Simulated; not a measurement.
**Run report: ScAl₃N₄, band-structure calculation**

- system: ScAl₃N₄ (8 atoms in the cell)
- method: DFT PBE, scalar-relativistic, plane waves, PAW, no spin polarisation

The structure was made by a generator, so it may or may not be a known phase. Figures and captions count atoms from 1; the log counts them from 0 in places.

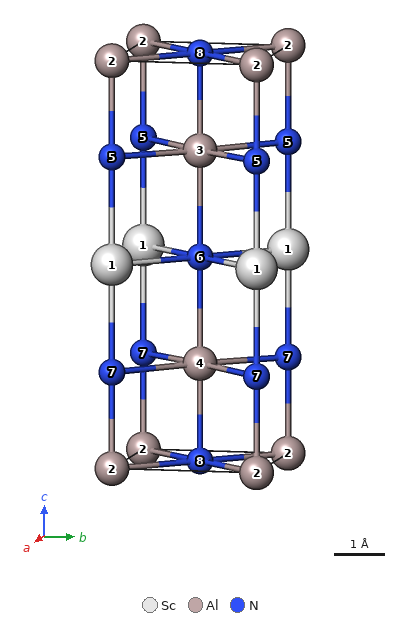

**Figure 1.** The structure as given in the input (ball-and-stick view of the cell of the calculation, seen slightly off an axis; atoms are numbered from 1 in the order of the input).

The input:
```yaml
crystal:
  lattice:
    - [2.9951236141, 0.0, 0.0]
    - [0.0, 2.9951236141, 0.0]
    - [0.0, 0.0, 8.3286057256]
  atoms:
    - { symbol: Sc, position: [0.0, 0.0, 0.5] }
    - { symbol: Al, position: [0.0, 0.0, 0.0] }
    - { symbol: Al, position: [0.5, 0.5, 0.7610864396] }
    - { symbol: Al, position: [0.5, 0.5, 0.2389135604] }
    - { symbol: "N", position: [0.0, 0.0, 0.7639775691] }
    - { symbol: "N", position: [0.5, 0.5, 0.5] }
    - { symbol: "N", position: [0.0, 0.0, 0.2360224309] }
    - { symbol: "N", position: [0.5, 0.5, 0.0] }
basis:
  ecutwfc: 420
kpoints:
  mp_grid: { grid: [10, 10, 4] }
  band_path:
    path:
      - [[0.0, 0.0, 0.0], [0.0, 0.5, 0.0], [0.5, 0.5, 0.0], [0.0, 0.0, 0.0], [0.0, 0.0, 0.5], [0.0, 0.5, 0.5], [0.5, 0.5, 0.5], [0.0, 0.0, 0.5]]
      - [[0.0, 0.5, 0.0], [0.0, 0.5, 0.5]]
      - [[0.5, 0.5, 0.0], [0.5, 0.5, 0.5]]
    npoints: 14
hamiltonian:
  xc: pbe
scf:
  occupations: { method: gaussian, width: 0.02 }
  n_extra_bands: 20
output:
  forces: true
  stress: true
  eigenvalues: true
  populations: true
  dos: { projected: true, de: 0.02, nscf_kmesh: { grid: [15, 15, 6] } }
  bader: true
  write_density: true
  write_potential: true
  elf: true
  volumetric_format: npy
```

Command:
```bash
dft run input.yaml --threads 1 --pin off --max-ram 2560MiB --backend cpu --events-out ev --progress --plain --runs-dir out
```

What the program printed:
```
scf.n_extra_bands = 20 over 20 filled bands (N_el = 40.0): the run solves 40 bands
Engine: dft, x86_64-unknown-linux-gnu
Pseudopotentials: kind: paw
Pseudopotential: Sc, paw, valence charge 11, recommended cutoff 420 eV (normal), Sc.paw
Pseudopotential: Al, paw, valence charge 3, recommended cutoff 420 eV (normal), Al.paw
Pseudopotential: N, paw, valence charge 5, recommended cutoff 420 eV (normal), N.paw
Functional definition: PBE
  parameter kappa = 0.804
  parameter beta = 0.06672455060314922
  exchange = pbe_x(kappa = kappa, mu = beta*pi^2/3)
  correlation = pbe_c(beta = beta)
Crystal: 8 atoms, lattice volume = 74.714 Å³
Basis set: ecut = 420 eV, 1411 PW (Γ), exchange–correlation on 48×48×120 points (8 copies of the dense FFT grid, shifted against one another)
Bands: 40, of which v1, the nominal top of the filled ones, is band 20 counted from 1 (19 counted from 0)
Symmetry: 16 space group operations
Space group: P4/mmm (ITA 123), of the structure as read, at distance tolerance 4.2e-5 Å
k-points: 63 of 400
Non-local potential: Sc, projectors of the file, l = 0: 3, l = 1: 2, l = 2: 3, l = 3: 1
Non-local potential: Al, projectors of the file, l = 0: 2, l = 1: 2, l = 2: 1
Non-local potential: N, projectors of the file, l = 0: 2, l = 1: 2, l = 2: 1
PAW form: soft (Blöchl's): semilocal exchange-correlation on the pseudo side does not see the compensation charge
PAW one-centre angular grid: Sc, 590 points (default); XC on 64 Gauss nodes
PAW one-centre angular grid: Al, 110 points (default); XC on 64 Gauss nodes
PAW one-centre angular grid: N, 110 points (default); XC on 64 Gauss nodes
Initial density: superposition of atomic densities (neutral atoms: chi_scale 0, normalization atom), corrected by the library's trained network
Initial wavefunctions: pseudopotential atomic-orbital guess
Functional: x = pbe(κ = 0.804, μ = 0.2195149727645171), c = pbe(β = 0.06672455060314922)
SCF iter   1: F=—  HF=-5294.531882 eV  |F-HF|=—  |Δ(HF+E_count)|=         —  Δρ=2.57e-3  dr2=1.88e-2  ethr=1.77e-3  ⟨swp⟩=5.6  Hψ=11986  notcnv=0  defer=111
preconditioner: auto → Resta (q_TF=auto, 2.458 Å⁻¹)  ε∞=3.6  [insulator: Δε(μ)=0.781 eV  Ē_g=15.090 eV  σ=0.020 eV  W_gap=1.00  n_scr=18 (ndim 8)  ℏωp=24.3 eV  f_vac=0.000  D(μ)=0.00/eV (n_scr^D=0)  ε∞_Penn≈3.6]
SCF iter   2: F=—  HF=-5294.528769 eV  |F-HF|=—  |Δ(HF+E_count)|=   3.11e-3  Δρ=1.48e-3  dr2=8.46e-3  ethr=4.71e-5  ⟨swp⟩=1.3  Hψ=3044  notcnv=0  defer=590
SCF iter   3: F=—  HF=-5294.526795 eV  |F-HF|=—  |Δ(HF+E_count)|=   1.97e-3  Δρ=4.24e-4  dr2=1.20e-4  ethr=2.11e-5  ⟨swp⟩=2.0  Hψ=2593  notcnv=0  defer=623
SCF iter   4: F=—  HF=-5294.526776 eV  |F-HF|=—  |Δ(HF+E_count)|=   1.86e-5  Δρ=1.24e-4  dr2=9.85e-6  ethr=3.00e-7  ⟨swp⟩=2.1  Hψ=2453  notcnv=0  defer=623
SCF iter   5: F=—  HF=-5294.526534 eV  |F-HF|=—  |Δ(HF+E_count)|=   2.42e-4  Δρ=1.62e-5  dr2=1.78e-7  ethr=2.46e-8  ⟨swp⟩=2.0  Hψ=3022  notcnv=0  defer=680
SCF iter   6: F=-5294.526534 eV  HF=-5294.526534 eV  |F-HF|=6.02e-9  |Δ(HF+E_count)|=  8.05e-10  Δρ=2.98e-6  dr2=9.62e-9  ethr=2.50e-10  ⟨swp⟩=12.9  Hψ=16307  notcnv=0
SCF 1 converged in 6 iterations: F = -5294.526534 eV  dr2 = 9.62e-9
  greatest PAW one-centre occupation: 0.998 electrons in one spin orbital (limit 2), on the Sc atom at site 0 (counted from 0), in its partial waves of l = 0
```

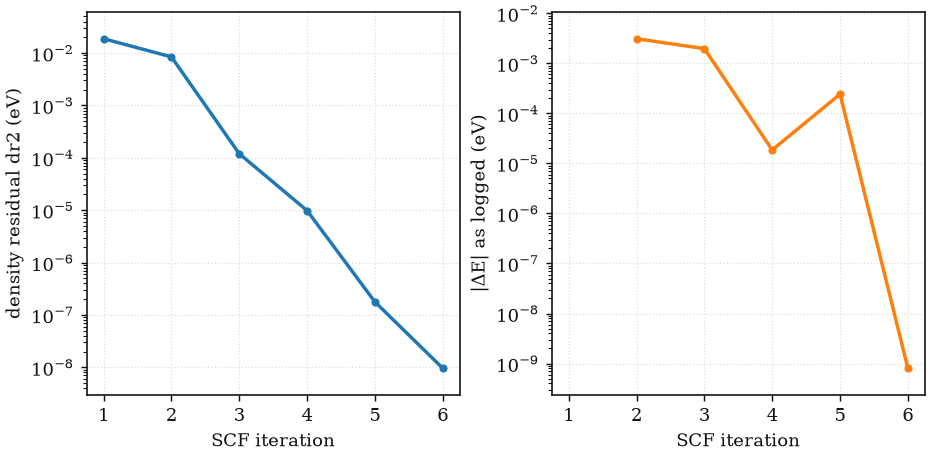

**Figure 2.** Convergence of the self-consistent field: density residual dr2 and size of the energy change against the SCF iteration. The residual falls at every step.

```
NSCF: frozen V_eff on 129 k-points
NSCF: frozen V_eff on 144 k-points
SCF converged after 6 iterations
Free energy (F): -5294.526534 eV
Harris-Foulkes:  -5294.526534 eV  (|F-HF|=6.02e-9)
Internal energy: -5294.526534 eV  (E = F + TS)
E sigma→0 (E₀):  -5294.526534 eV
Fermi energy:    11.798082 eV
--- Per-component energies (eV) ---
  E_band       = 7.274049
  E_kinetic    = 878.209512
  E_local      = -1759.982981  (includes V_loc(G=0)·N_el)
  E_nonlocal   = 287.196690
  E_hartree    = 669.904819
  E_xc         = -474.681464
  E_vxc        = -536.387884  (∫ρ·V_xc dr)
  E_paw        = -2865.288273  (= ΣΔE_a)
  E_vpaw       = -201.572064  (= ΣTr[D̂ρ^β])
  E_aug_tail   = 0.000394  (compensation charges beyond the density's cutoff)
  E_ewald      = -2029.885230
  E_smearing   = -0.000000  (= −TS)
  E_closure    = -0.000000  (closes the sum)
  Σ components = -5294.526534   (vs F -5294.526534, Δ=0.00e0)
--- Forces (eV/Å), atoms counted from 1 ---
  atom   1  Sc    -0.00000000    -0.00000000     0.00000000
  atom   2  Al    -0.00000000     0.00000000     0.00000000
  atom   3  Al     0.00000000     0.00000000    -0.00036914
  atom   4  Al     0.00000000     0.00000000     0.00036914
  atom   5  N      0.00000000     0.00000000     0.00066946
  atom   6  N      0.00000000     0.00000000     0.00000000
  atom   7  N      0.00000000     0.00000000    -0.00066946
  atom   8  N      0.00000000    -0.00000000     0.00000000
  max |Σ_I F_I| component: 1.89e-29 eV/Å
--- Stress (GPa, compression-positive) ---
       -0.011432       0.000000       0.000000
        0.000000      -0.011432       0.000000
        0.000000       0.000000      -0.018394
  P = ⅓ Tr σ = -0.0138 GPa (-0.138 kbar)
--- Band table (eV; the first three rows and the last of 63) ---
  k-point 0: bands = ["-36.3192", "-15.1813", "-14.7885", "-14.7885", "-5.3261", "-3.7645", "-3.1041", "-1.8037", "5.3216", "7.2538", "7.4139", "8.5767", "8.5767", "9.3816", "9.3816", "10.5276", "10.5276", "10.9595", "11.4260", "11.4260", "12.1698", "14.7428", "15.9521", "15.9521", "15.9597", "16.2447", "16.9255", "17.5254", "18.2893", "18.3876", "20.5860", "21.7053", "24.0246", "24.1164", "24.1372", "24.1372", "24.3397", "25.2933", "25.2933", "25.8845"]
  k-point 1: bands = ["-36.3192", "-15.1813", "-14.7885", "-14.7885", "-5.2659", "-4.0490", "-2.7642", "-1.9108", "5.3723", "6.5421", "8.3590", "8.5602", "8.5602", "9.4045", "9.4045", "10.5017", "10.5858", "10.5858", "11.3390", "11.3390", "12.1717", "15.0823", "15.9962", "15.9962", "16.2447", "16.3390", "16.8093", "16.9450", "18.1810", "18.5649", "20.9766", "21.3789", "23.0464", "23.9176", "23.9784", "23.9784", "25.4308", "25.4308", "25.7899", "25.9411"]
  k-point 2: bands = ["-36.3192", "-15.1813", "-14.7885", "-14.7885", "-5.1906", "-4.2629", "-2.4028", "-2.1249", "5.4490", "6.2014", "8.5444", "8.5444", "9.3305", "9.4261", "9.4261", "9.6427", "10.6620", "10.6620", "11.2350", "11.2350", "12.1737", "15.8299", "15.9551", "16.0403", "16.0403", "16.2447", "16.7158", "17.0699", "17.6278", "18.8609", "21.0273", "21.3650", "22.7394", "23.5906", "23.8450", "23.8450", "25.5023", "25.5023", "26.1829", "26.1829"]
  k-point 62: bands = ["-36.1835", "-15.2867", "-15.2867", "-15.0284", "-2.2159", "-1.9248", "-1.7928", "-1.6965", "4.5949", "4.5949", "5.8676", "5.8676", "7.5755", "7.7729", "7.7729", "7.8942", "8.4871", "8.5417", "9.6640", "9.6640", "13.9478", "13.9478", "15.6824", "16.1625", "17.5460", "17.8983", "17.9215", "18.3691", "18.3691", "18.5851", "22.5013", "22.5013", "23.0191", "23.0191", "23.9274", "23.9274", "24.3919", "24.5685", "24.8444", "27.8501"]
--- Löwdin populations: 8 sites ---
  site symbol       q [e]
     0     Sc     10.0525
     1     Al      1.9632
     2     Al      1.9949
     3     Al      1.9949
     4      N      5.9538
     5      N      5.8157
     6      N      5.9538
     7      N      5.9932
  spilling = 0.006948 (of n_electrons = 40.000000)
--- Bader charges: 8 sites ---
  site symbol  charge [e]  shift [e]
     0     Sc      1.8190     0.0008
     1     Al      2.4699     0.0009
     2     Al      2.4496     0.0007
     3     Al      2.4496     0.0007
     4      N     -2.3732     0.0007
     5      N     -1.9820     0.0006
     6      N     -2.3733     0.0007
     7      N     -2.4595     0.0008
  estimated error of the sums over rays = 4.0e-4 e
```

File bader_charges.tsv:
```
# site	symbol	x_ang	y_ang	z_ang	partial_charge_e	electrons	volume_ang3	relative_density_drop	shared_charge_e	partial_wave_shift_e
# quadrature_error_electrons = 4.0e-4
0	Sc	0.0000	0.0000	4.1643	1.81902	19.18098	7.88	-	1.81902	0.00078
1	Al	0.0000	0.0000	0.0000	2.46988	10.53012	3.59	-	2.46988	0.00092
2	Al	1.4976	1.4976	6.3388	2.44955	10.55045	3.82	-	2.44955	0.00072
3	Al	1.4976	1.4976	1.9898	2.44957	10.55043	3.82	-	2.44957	0.00072
4	N	0.0000	0.0000	6.3629	-2.37324	9.37324	14.28	-	-2.37324	0.00067
5	N	1.4976	1.4976	4.1643	-1.98198	8.98198	12.91	-	-1.98198	0.00058
6	N	0.0000	0.0000	1.9657	-2.37327	9.37327	14.28	-	-2.37327	0.00067
7	N	1.4976	1.4976	0.0000	-2.45953	9.45953	14.14	-	-2.45953	0.00081
```

File populations.tsv:
```
# site	symbol	l	j	q
# orbitals = lowdin
# n_electrons = 40.000000
# spilling = 0.006948
0	Sc	0_3S	-	1.910354
0	Sc	0_4S	-	0.361753
0	Sc	1_3P	-	5.982239
0	Sc	2_3D	-	1.798143
1	Al	0_3S	-	0.514384
1	Al	1_3P	-	1.448848
2	Al	0_3S	-	0.529019
2	Al	1_3P	-	1.465907
3	Al	0_3S	-	0.529019
3	Al	1_3P	-	1.465907
4	N	0_2S	-	1.448150
4	N	1_2P	-	4.505641
5	N	0_2S	-	1.476033
5	N	1_2P	-	4.339708
6	N	0_2S	-	1.448150
6	N	1_2P	-	4.505641
7	N	0_2S	-	1.434776
7	N	1_2P	-	4.558415
```

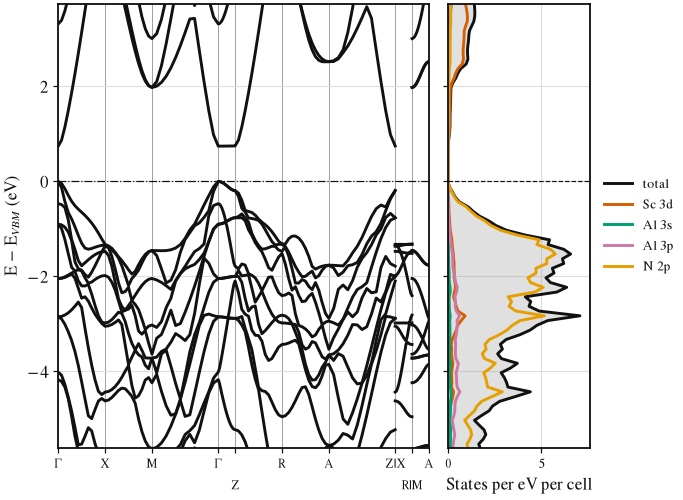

**Figure 3.** Band structure along Γ–X–M–Γ–Z–R–A–Z|X–R|M–A and density of states (projected on Löwdin-orthogonalised atomic shells), with energies from the valence-band top. There is a gap of 0.74 eV on this path, direct, at Γ.

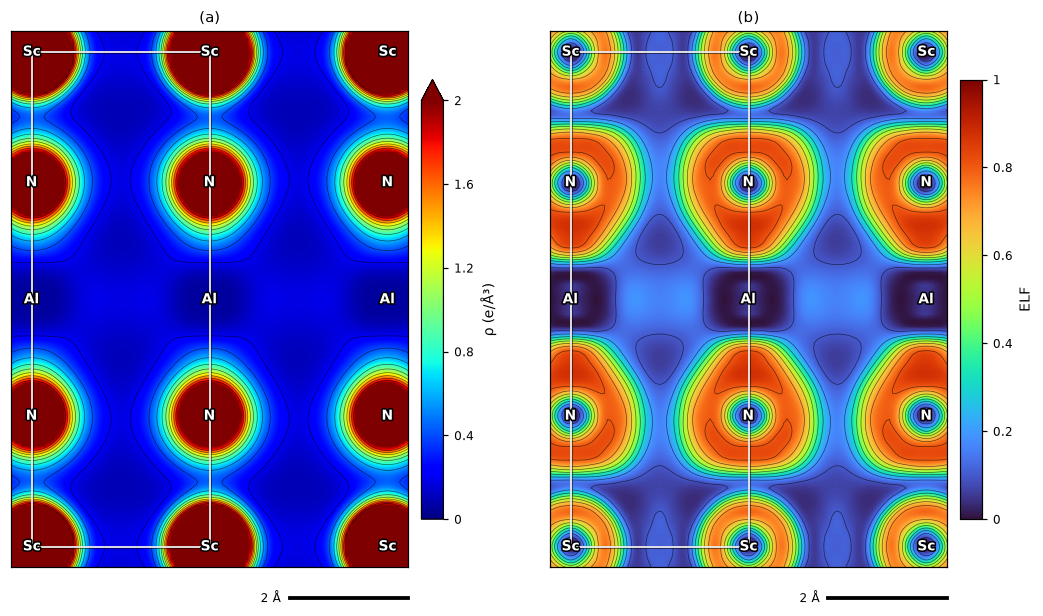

**Figure 4.** (a) valence charge density (pseudo); (b) ELF on the (010) plane of the conventional cell. Atoms in the plane: Sc, Al and N. Al–N (1.97 Å): ρ at the midpoint is about 0.6 e/Å³; the ELF is about 0.85 at the midpoint. Sc–N (2.20 Å): ρ at the midpoint is about 0.44 e/Å³; the ELF is about 0.15 at the midpoint. Away from the nuclei the density in this plane falls to 0.1 e/Å³ at its lowest. The strong features right at Sc lie inside the PAW spheres (semicore, d or f shells) and say nothing about bonding. The plotted fields are those of the smooth pseudo-waves, so they aren't physical inside the PAW spheres.

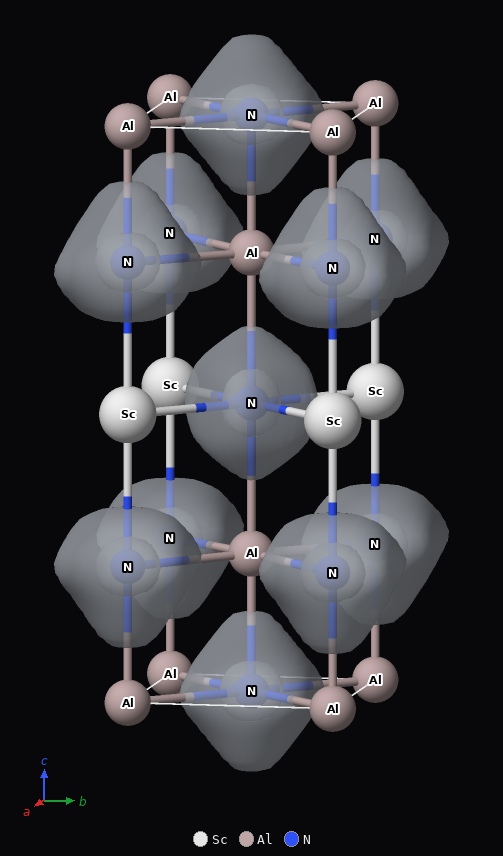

**Figure 5.** Isosurface of the ELF at 0.7 (grey), seen slightly off an axis. Core shells and regions of very low density are left out. Sticks mark near contacts. The outline is the cell set on symmetry axes. Profiles from the grid: Al–N (1.97 Å): the ELF is about 0.85 at the midpoint. Sc–N (2.12 Å): the ELF is about 0.20 at the midpoint.

Key numbers:

```csv
quantity,value
outcome,converged
space group (tolerance 0.01 Å),P4/mmm (123)
electrons treated,40
free energy,−5294.5265 eV
Fermi energy,11.798 eV
gap on the k-point mesh,0.74 eV
gap on the band path,0.74 eV
pressure,−0.01 GPa
largest force (length of the vector),0.001 eV/Å
hardware,"1 thread of Intel Xeon (Granite Rapids), 192 GiB of memory available, shared host"
wall time,76 s
peak memory,0.56 GiB
```
